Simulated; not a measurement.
**WSe2: geometry relaxation (part 2 of 2)**

Continued. System: WSe2 (Fmmm, 6 atoms in the cell). Method: DFT PBE, scalar-relativistic, plane waves, PAW, no spin polarisation; cutoff 420 eV, 4×4×4 k-mesh, Gaussian smearing of 0.1 eV. The structure was made by a generator; it need not be a known phase. It belongs to a series of runs on one base structure; here: random cell with space group Fmmm (No. 69).

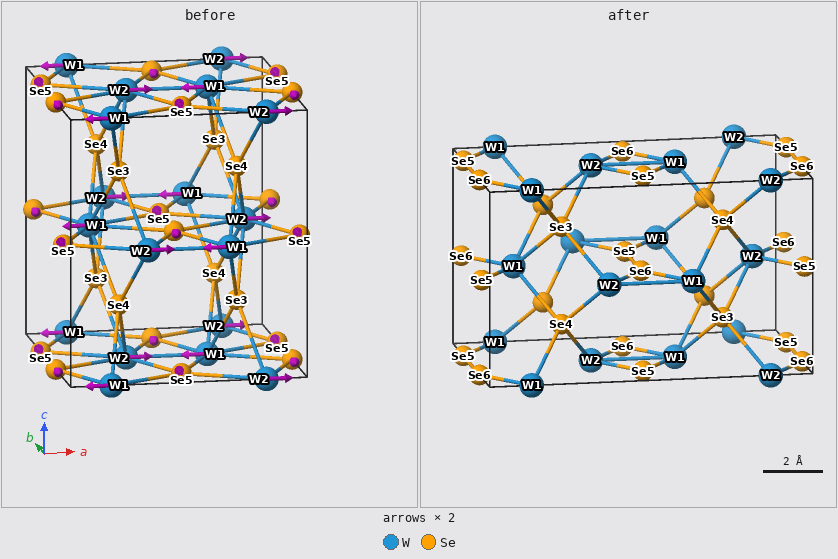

Before (left) and after (right) the relaxation, at one scale (ball-and-stick view of the cell 4 times as large as that of the calculation, set on its symmetry axes, seen slightly off an axis). The pink arrows give the displacements (without the part carried along by the change of the cell), magnified 2 times. The largest moves relative to the cell, 0.47 Å, are those of W1 and W2. Largest moves by element: W 0.47 Å, Se 0.36 Å. Cell: a 8.211 → 11.217 Å (+36.6 %), b 8.253 → 6.767 Å (−18.0 %), c 9.357 → 6.830 Å (−27.0 %). Volume −18.2 %. Distances before and after: W1–Se5 3.024 → 4.410 Å, W1–Se3 3.184 → 2.756 Å, Se5–Se6 2.751 → 2.977 Å, W1–W2 2.824 → 2.913 Å. Near contacts open: W1–Se5 (3.02 → 4.41 Å), W1–Se6 (3.02 → 4.41 Å), W2–Se5 (3.02 → 4.41 Å), W2–Se6 (3.02 → 4.41 Å). Among the angles that change: W1–Se4–W1 156.8° → 121.4°, W1–Se5–W2 54.3° → 75.1°, W1–Se4–W2 85.4° → 103.4°. The space group stays Fmmm (No. 69). After 14 geometry steps the energy has fallen by 1133 meV per atom. The largest force component goes from 2.1 to 0.017 eV/Å. Pressure: −16.93 GPa at the start and 0.00 GPa at the end. 1 further SCF at an unchanged geometry re-selected the plane-wave basis for the new cell. The energy change given includes the shifts at the re-selections in mid-walk, which come without any move. A last SCF at the same geometry on a re-selected plane-wave basis shifts the energy by −0.1 meV per atom. (Atoms are counted from 1 in the order of the input.)

```
basis re-selected at this cell: Δ(F+E_penalty+E_count) = -3.926e-4 eV, ΔP = -0.002 GPa vs the last step (what re-selecting the basis moved, of the pressure what is left beyond the Pulay correction that the steps carried, after the strain that the cell walked since its last selection, with what the two solves' SCF thresholds leave and, on support functions, any second-order correction that the steps lacked; it is no measure of the basis error at this ecutwfc). This SCF's stress stands 1.30e-1 GPa from its target on what of the cell is left free (relax.cell.stress_tol is 4.00e-1 GPa) and its largest allowed force component is 1.66e-2 eV/Å (relax.f_tol is 4.00e-2 eV/Å): within both
SCF converged after 5 iterations
Free energy (F): -42645.061716 eV
Harris-Foulkes:  -42645.061716 eV  (|F-HF|=7.64e-10)
Internal energy: -42645.046508 eV  (E = F + TS)
E sigma→0 (E₀):  -42645.054112 eV
Entropy (-TS):   -0.015208 eV (-2.535 meV/atom)
Fermi energy:    12.323836 eV
--- Per-component energies (eV) ---
  E_band       = -1764.382143
  E_kinetic    = 1371.396015
  E_local      = -11072.152487  (includes V_loc(G=0)·N_el)
  E_nonlocal   = -2376.158121
  E_hartree    = 5278.524797
  E_xc         = -947.781253
  E_vxc        = -866.618956  (∫ρ·V_xc dr)
  E_paw        = -24772.382038  (= ΣΔE_a)
  E_vpaw       = 622.103442  (= ΣTr[D̂ρ^β])
  E_aug_tail   = -0.002457  (compensation charges beyond the density's cutoff)
  E_ewald      = -10126.490965
  E_smearing   = -0.015208  (= −TS)
  E_closure    = -0.000000  (closes the sum)
  Σ components = -42645.061716   (vs F -42645.061716, Δ=0.00e0)
--- Forces (eV/Å), atoms counted from 1 ---
  atom   1  W      0.01660512     0.00000000    -0.00000000
  atom   2  W     -0.01660512     0.00000000     0.00000000
  atom   3  Se    -0.00000000     0.00000000     0.00000000
  atom   4  Se     0.00000000     0.00000000    -0.00000000
  atom   5  Se    -0.00000000     0.00903345    -0.00000000
  atom   6  Se     0.00000000    -0.00903345     0.00000000
  max |Σ_I F_I| component: 3.47e-18 eV/Å
--- Stress (GPa, compression-positive) ---
        0.026835      -0.000000       0.000000
       -0.000000       0.108432       0.000000
        0.000000       0.000000      -0.129908
  P = ⅓ Tr σ = 0.0018 GPa (0.018 kbar)
--- Band table (eV; the first three rows and the last of 18) ---
  k-point 0: bands = ["-62.2706", "-62.2564", "-36.0575", "-36.0568", "-36.0565", "-36.0546", "-36.0451", "-36.0447", "-36.0440", "-36.0436", "-36.0397", "-36.0358", "-35.7304", "-35.7282", "-35.7246", "-35.7243", "-35.7138", "-35.7128", "-35.7075", "-35.7052", "-35.6994", "-35.6923", "-26.7387", "-26.5111", "-26.4891", "-26.4726", "-26.4640", "-26.4279", "-2.9207", "-0.8598", "-0.5776", "-0.5472", "5.4234", "6.5333", "6.7746", "6.9776", "7.0559", "8.9175", "9.4059", "9.4093", "10.2515", "10.5451", "10.5857", "10.8051", "11.4890", "11.5288", "12.5810", "12.6888", "12.9106", "14.3070", "14.3824", "14.9445", "15.6301", "15.7031", "16.4726", "16.5304"]
  k-point 1: bands = ["-62.2706", "-62.2565", "-36.0573", "-36.0568", "-36.0562", "-36.0549", "-36.0450", "-36.0446", "-36.0440", "-36.0439", "-36.0391", "-36.0364", "-35.7302", "-35.7284", "-35.7246", "-35.7244", "-35.7148", "-35.7118", "-35.7073", "-35.7054", "-35.6989", "-35.6928", "-26.7373", "-26.5125", "-26.4888", "-26.4742", "-26.4652", "-26.4275", "-2.5814", "-1.0379", "-0.8385", "-0.5848", "5.8981", "6.6733", "6.8290", "7.1902", "7.3875", "8.5826", "8.8702", "9.3104", "9.5113", "9.5961", "10.2898", "11.0101", "11.3447", "11.9443", "12.7138", "13.1473", "13.3982", "13.9601", "14.1723", "14.6416", "15.4284", "16.0390", "16.5181", "17.2478"]
  k-point 2: bands = ["-62.2706", "-62.2565", "-36.0570", "-36.0570", "-36.0555", "-36.0555", "-36.0445", "-36.0445", "-36.0442", "-36.0442", "-36.0378", "-36.0378", "-35.7301", "-35.7285", "-35.7245", "-35.7244", "-35.7154", "-35.7112", "-35.7071", "-35.7057", "-35.6983", "-35.6935", "-26.7358", "-26.5140", "-26.4885", "-26.4761", "-26.4662", "-26.4271", "-1.8023", "-1.6784", "-1.0752", "-0.6342", "6.6387", "6.8402", "6.8679", "7.5698", "7.9191", "8.2002", "8.3179", "8.7371", "8.9039", "9.0837", "10.1756", "10.5729", "11.9096", "12.0062", "12.3003", "13.1480", "13.4960", "13.9819", "13.9982", "14.9684", "15.1806", "15.8301", "17.4690", "18.4147"]
  k-point 17: bands = ["-62.2706", "-62.2565", "-36.0573", "-36.0566", "-36.0563", "-36.0547", "-36.0446", "-36.0445", "-36.0445", "-36.0438", "-36.0387", "-36.0368", "-35.7302", "-35.7284", "-35.7248", "-35.7241", "-35.7137", "-35.7129", "-35.7071", "-35.7056", "-35.6994", "-35.6924", "-26.7357", "-26.5179", "-26.4865", "-26.4738", "-26.4666", "-26.4313", "-1.4157", "-1.1975", "-1.1822", "-1.1521", "5.8170", "6.1425", "7.0659", "7.1120", "7.4092", "8.4995", "8.8953", "8.8971", "9.2723", "9.5710", "10.5518", "10.5692", "11.6101", "11.8965", "12.5220", "12.7412", "12.7898", "13.6765", "14.6439", "14.9453", "15.6334", "16.0510", "18.0297", "18.5395"]
--- Relaxed structure (15 steps of the walk, 15 accepted, 2 SCFs on fresh bases) ---
  F+E_penalty+E_count = -42645.06171599 eV   max|allowed force component| = 1.661e-2 eV/Å   (the final SCF, on the basis selected at the relaxed cell)
  cell:  # Å, volume = 129.6009 Å³
    - [0.0, 3.3833335790938164, 3.4151104284371345]
    - [5.608264760325217, 0.0, 3.4151104284371345]
    - [5.608264760325217, 3.3833335790938164, 0.0]
  atoms:
    - { symbol: W, position: [0.8701341646481017, 0.12986583535189855, 0.12986583535189833] }
    - { symbol: W, position: [0.12986583535189866, 0.8701341646481016, 0.8701341646481014] }
    - { symbol: Se, position: [0.75, 0.75, 0.75] }
    - { symbol: Se, position: [0.25000000000000006, 0.25000000000000006, 0.24999999999999994] }
    - { symbol: Se, position: [0.7199560657620289, 0.28004393423797136, 0.7199560657620286] }
    - { symbol: Se, position: [0.2800439342379717, 0.7199560657620285, 0.28004393423797147] }
```

Trajectory as extended XYZ (Å, eV, eV/Å), 17 frames, from step=1 to step=17
```
6
Lattice="0.0000 4.1263 4.6787 4.1055 0.0000 4.6787 4.1055 4.1263 0.0000" Properties=species:S:1:pos:R:3:forces:R:3 step=1 energy=-42638.26275 pressure_GPa=-16.93
W     1.4121    4.1263    4.6787   -2.1261   0.0000   0.0000
W     6.7989    4.1263    4.6787    2.1261   0.0000   0.0000
Se    6.1582    6.1895    7.0180    0.0000   0.0000   0.0000
Se    2.0527    2.0632    2.3393    0.0000   0.0000   0.0000
Se    4.1055    5.5018    4.6787    0.0000   1.2447   0.0000
Se    4.1055    2.7509    4.6787    0.0000  -1.2447   0.0000
6
Lattice="0.0000 3.9237 4.5603 3.9395 0.0000 4.5603 3.9395 3.9237 0.0000" Properties=species:S:1:pos:R:3:forces:R:3 step=2 energy=-42640.63168 pressure_GPa=-11.30
W     1.2438    3.9237    4.5603   -1.3138   0.0000   0.0000
W     6.6352    3.9237    4.5603    1.3138   0.0000   0.0000
Se    5.9092    5.8855    6.8404    0.0000   0.0000   0.0000
Se    1.9697    1.9618    2.2801    0.0000   0.0000   0.0000
Se    3.9395    5.2966    4.5603    0.0000   1.3926   0.0000
Se    3.9395    2.5508    4.5603    0.0000  -1.3926   0.0000
6
Lattice="0.0000 3.7259 4.4811 3.9007 0.0000 4.4811 3.9007 3.7259 0.0000" Properties=species:S:1:pos:R:3:forces:R:3 step=3 energy=-42641.53530 pressure_GPa=-1.51
W     1.1494    3.7259    4.4811    1.8678   0.0000   0.0000
W     6.6520    3.7259    4.4811   -1.8678   0.0000   0.0000
Se    5.8510    5.5889    6.7217    0.0000   0.0000   0.0000
Se    1.9503    1.8630    2.2406    0.0000   0.0000   0.0000
Se    3.9007    5.1180    4.4811    0.0000   0.4335   0.0000
Se    3.9007    2.3338    4.4811    0.0000  -0.4335   0.0000
6
Lattice="0.0000 3.5253 4.3664 3.9951 0.0000 4.3664 3.9951 3.5253 0.0000" Properties=species:S:1:pos:R:3:forces:R:3 step=4 energy=-42642.03176 pressure_GPa=2.78
W     1.2277    3.5253    4.3664    0.8534   0.0000   0.0000
W     6.7625    3.5253    4.3664   -0.8534   0.0000   0.0000
Se    5.9926    5.2879    6.5495    0.0000   0.0000   0.0000
Se    1.9975    1.7626    2.1832    0.0000   0.0000   0.0000
Se    3.9951    4.8946    4.3664    0.0000  -0.5722   0.0000
Se    3.9951    2.1559    4.3664    0.0000   0.5722   0.0000
6
Lattice="0.0000 3.4692 4.1763 4.1959 0.0000 4.1763 4.1959 3.4692 0.0000" Properties=species:S:1:pos:R:3:forces:R:3 step=5 energy=-42642.44029 pressure_GPa=1.97
W     1.2870    3.4692    4.1763   -0.2448   0.0000   0.0000
W     7.1049    3.4692    4.1763    0.2448   0.0000   0.0000
Se    6.2939    5.2038    6.2644    0.0000   0.0000   0.0000
Se    2.0980    1.7346    2.0881    0.0000   0.0000   0.0000
Se    4.1959    4.7969    4.1763    0.0000   0.5019   0.0000
Se    4.1959    2.1414    4.1763    0.0000  -0.5019   0.0000
6
Lattice="0.0000 3.4068 4.0357 4.3960 0.0000 4.0357 4.3960 3.4068 0.0000" Properties=species:S:1:pos:R:3:forces:R:3 step=6 energy=-42642.89332 pressure_GPa=3.86
W     1.3022    3.4068    4.0357   -0.0563   0.0000   0.0000
W     7.4899    3.4068    4.0357    0.0563   0.0000   0.0000
Se    6.5941    5.1102    6.0535    0.0000   0.0000   0.0000
Se    2.1980    1.7034    2.0178    0.0000   0.0000   0.0000
Se    4.3960    4.7265    4.0357    0.0000   0.5833   0.0000
Se    4.3960    2.0870    4.0357    0.0000  -0.5833   0.0000
6
Lattice="0.0000 3.3456 3.8778 4.6013 0.0000 3.8778 4.6013 3.3456 0.0000" Properties=species:S:1:pos:R:3:forces:R:3 step=7 energy=-42643.34246 pressure_GPa=5.08
W     1.3565    3.3456    3.8778   -0.6351   0.0000   0.0000
W     7.8462    3.3456    3.8778    0.6351   0.0000   0.0000
Se    6.9020    5.0183    5.8167    0.0000   0.0000   0.0000
Se    2.3007    1.6728    1.9389    0.0000   0.0000   0.0000
Se    4.6013    4.6546    3.8778    0.0000   0.9034   0.0000
Se    4.6013    2.0365    3.8778    0.0000  -0.9034   0.0000
6
Lattice="0.0000 3.3467 3.7878 4.8014 0.0000 3.7878 4.8014 3.3467 0.0000" Properties=species:S:1:pos:R:3:forces:R:3 step=8 energy=-42643.83012 pressure_GPa=4.20
W     1.3513    3.3467    3.7878   -0.2505   0.0000   0.0000
W     8.2515    3.3467    3.7878    0.2505   0.0000   0.0000
Se    7.2021    5.0201    5.6817    0.0000   0.0000   0.0000
Se    2.4007    1.6734    1.8939    0.0000   0.0000   0.0000
Se    4.8014    4.6806    3.7878    0.0000   0.6924   0.0000
Se    4.8014    2.0128    3.7878    0.0000  -0.6924   0.0000
6
Lattice="0.0000 3.3827 3.6659 5.0014 0.0000 3.6659 5.0014 3.3827 0.0000" Properties=species:S:1:pos:R:3:forces:R:3 step=9 energy=-42644.32427 pressure_GPa=2.50
W     1.3566    3.3827    3.6659   -0.2626   0.0000   0.0000
W     8.6463    3.3827    3.6659    0.2626   0.0000   0.0000
Se    7.5021    5.0740    5.4989    0.0000   0.0000   0.0000
Se    2.5007    1.6913    1.8330    0.0000   0.0000   0.0000
Se    5.0014    4.7697    3.6659    0.0000   0.5792   0.0000
Se    5.0014    1.9957    3.6659    0.0000  -0.5792   0.0000
6
Lattice="0.0000 3.3935 3.5201 5.2025 0.0000 3.5201 5.2025 3.3935 0.0000" Properties=species:S:1:pos:R:3:forces:R:3 step=10 energy=-42644.69513 pressure_GPa=3.32
W     1.3537    3.3935    3.5201    0.5035   0.0000   0.0000
W     9.0513    3.3935    3.5201   -0.5035   0.0000   0.0000
Se    7.8038    5.0903    5.2801    0.0000   0.0000   0.0000
Se    2.6013    1.6968    1.7600    0.0000   0.0000   0.0000
Se    5.2025    4.8286    3.5201    0.0000  -0.0527   0.0000
Se    5.2025    1.9585    3.5201    0.0000   0.0527   0.0000
6
Lattice="0.0000 3.4169 3.4749 5.4026 0.0000 3.4749 5.4026 3.4169 0.0000" Properties=species:S:1:pos:R:3:forces:R:3 step=11 energy=-42644.81285 pressure_GPa=-0.80
W     1.4448    3.4169    3.4749   -0.4825   0.0000   0.0000
W     9.3605    3.4169    3.4749    0.4825   0.0000   0.0000
Se    8.1039    5.1254    5.2123    0.0000   0.0000   0.0000
Se    2.7013    1.7085    1.7374    0.0000   0.0000   0.0000
Se    5.4026    4.9275    3.4749    0.0000  -0.0621   0.0000
Se    5.4026    1.9063    3.4749    0.0000   0.0621   0.0000
6
Lattice="0.0000 3.4097 3.4368 5.4186 0.0000 3.4368 5.4186 3.4097 0.0000" Properties=species:S:1:pos:R:3:forces:R:3 step=12 energy=-42644.83737 pressure_GPa=-0.18
W     1.3973    3.4097    3.4368    0.1371   0.0000   0.0000
W     9.4400    3.4097    3.4368   -0.1371   0.0000   0.0000
Se    8.1280    5.1145    5.1551    0.0000   0.0000   0.0000
Se    2.7093    1.7048    1.7184    0.0000   0.0000   0.0000
Se    5.4186    4.8804    3.4368    0.0000   0.0575   0.0000
Se    5.4186    1.9390    3.4368    0.0000  -0.0575   0.0000
6
Lattice="0.0000 3.4038 3.4438 5.4170 0.0000 3.4438 5.4170 3.4038 0.0000" Properties=species:S:1:pos:R:3:forces:R:3 step=13 energy=-42644.83967 pressure_GPa=-0.03
W     1.4103    3.4038    3.4438    0.0045   0.0000   0.0000
W     9.4237    3.4038    3.4438   -0.0045   0.0000   0.0000
Se    8.1255    5.1057    5.1658    0.0000   0.0000   0.0000
Se    2.7085    1.7019    1.7219    0.0000   0.0000   0.0000
Se    5.4170    4.8808    3.4438    0.0000  -0.0349   0.0000
Se    5.4170    1.9268    3.4438    0.0000   0.0349   0.0000
6
Lattice="0.0000 3.4038 3.4438 5.4170 0.0000 3.4438 5.4170 3.4038 0.0000" Properties=species:S:1:pos:R:3:forces:R:3 step=14 energy=-42645.00106 pressure_GPa=1.56
W     1.4103    3.4038    3.4438    0.0127   0.0000   0.0000
W     9.4237    3.4038    3.4438   -0.0127   0.0000   0.0000
Se    8.1255    5.1057    5.1658    0.0000   0.0000   0.0000
Se    2.7085    1.7019    1.7219    0.0000   0.0000   0.0000
Se    5.4170    4.8808    3.4438    0.0000  -0.0302   0.0000
Se    5.4170    1.9268    3.4438    0.0000   0.0302   0.0000
6
Lattice="0.0000 3.3816 3.4232 5.5493 0.0000 3.4232 5.5493 3.3816 0.0000" Properties=species:S:1:pos:R:3:forces:R:3 step=15 energy=-42645.05469 pressure_GPa=0.62
W     1.4406    3.3816    3.4232    0.0180   0.0000   0.0000
W     9.6580    3.3816    3.4232   -0.0180   0.0000   0.0000
Se    8.3239    5.0724    5.1349    0.0000   0.0000   0.0000
Se    2.7746    1.6908    1.7116    0.0000   0.0000   0.0000
Se    5.5493    4.8567    3.4232    0.0000   0.0422   0.0000
Se    5.5493    1.9066    3.4232    0.0000  -0.0422   0.0000
6
Lattice="0.0000 3.3833 3.4151 5.6083 0.0000 3.4151 5.6083 3.3833 0.0000" Properties=species:S:1:pos:R:3:forces:R:3 step=16 energy=-42645.06132 pressure_GPa=0.00
W     1.4566    3.3833    3.4151    0.0168   0.0000   0.0000
W     9.7599    3.3833    3.4151   -0.0168   0.0000   0.0000
Se    8.4124    5.0750    5.1227    0.0000   0.0000   0.0000
Se    2.8041    1.6917    1.7076    0.0000   0.0000   0.0000
Se    5.6083    4.8717    3.4151    0.0000   0.0089   0.0000
Se    5.6083    1.8950    3.4151    0.0000  -0.0089   0.0000
6
Lattice="0.0000 3.3833 3.4151 5.6083 0.0000 3.4151 5.6083 3.3833 0.0000" Properties=species:S:1:pos:R:3:forces:R:3 step=17 energy=-42645.06172 pressure_GPa=0.00
W     1.4566    3.3833    3.4151    0.0166   0.0000   0.0000
W     9.7599    3.3833    3.4151   -0.0166   0.0000   0.0000
Se    8.4124    5.0750    5.1227    0.0000   0.0000   0.0000
Se    2.8041    1.6917    1.7076    0.0000   0.0000   0.0000
Se    5.6083    4.8717    3.4151    0.0000   0.0090   0.0000
Se    5.6083    1.8950    3.4151    0.0000  -0.0090   0.0000
```

The run was set up as follows.

Input
```yaml
crystal:
  lattice:
    - [0.0, 4.1263320117, 4.6786943371]
    - [4.1054803308, 0.0, 4.6786943371]
    - [4.1054803308, 4.1263320117, 0.0]
  atoms:
    - { symbol: W, position: [0.8280223413, 0.1719776587, 0.1719776587] }
    - { symbol: W, position: [0.1719776587, 0.8280223413, 0.8280223413] }
    - { symbol: Se, position: [0.75, 0.75, 0.75] }
    - { symbol: Se, position: [0.25, 0.25, 0.25] }
    - { symbol: Se, position: [0.6666666667, 0.3333333333, 0.6666666667] }
    - { symbol: Se, position: [0.3333333333, 0.6666666667, 0.3333333333] }
basis:
  ecutwfc: 420
kpoints:
  mp_grid: { grid: [4, 4, 4] }
hamiltonian:
  xc: pbe
scf:
  occupations: { method: gaussian, width: 0.1 }
  lower_state_search: "off"
output:
  forces: true
  stress: true
  eigenvalues: true
relax:
  adjacent_minimum: "off"
  f_tol: 0.04
  max_steps: 70
  cell: { stress_tol: 0.4 }
```

Command:
```bash
dft run input.yaml --threads 1 --pin off --max-ram 2560MiB --backend cpu --events-out ev --progress --plain --runs-dir out
```

Summary

| quantity | value |
| --- | --- |
| outcome | converged |
| space group (tolerance 0.01 Å) | Fmmm (69) |
| electrons treated | 92 |
| free energy | −42645.0617 eV |
| Fermi energy | 12.324 eV |
| gap on the k-point mesh | none (metallic) |
| pressure | 0.00 GPa |
| final volume | 129.60 Å³ |
| largest force (length of the vector) at the end | 0.017 eV/Å |
| final cell | a = 4.807 Å, b = 6.566 Å, c = 6.550 Å, α = 43.00°, β = 68.68°, γ = 68.32° |
| hardware | 1 thread of Intel Xeon @ 2.50GHz (Skylake/Cascade Lake), 189 GiB of memory available, shared host |
| wall time | 7.3 min |
| peak memory | 0.52 GiB |

Spin–orbit coupling is left out, which matters for W.
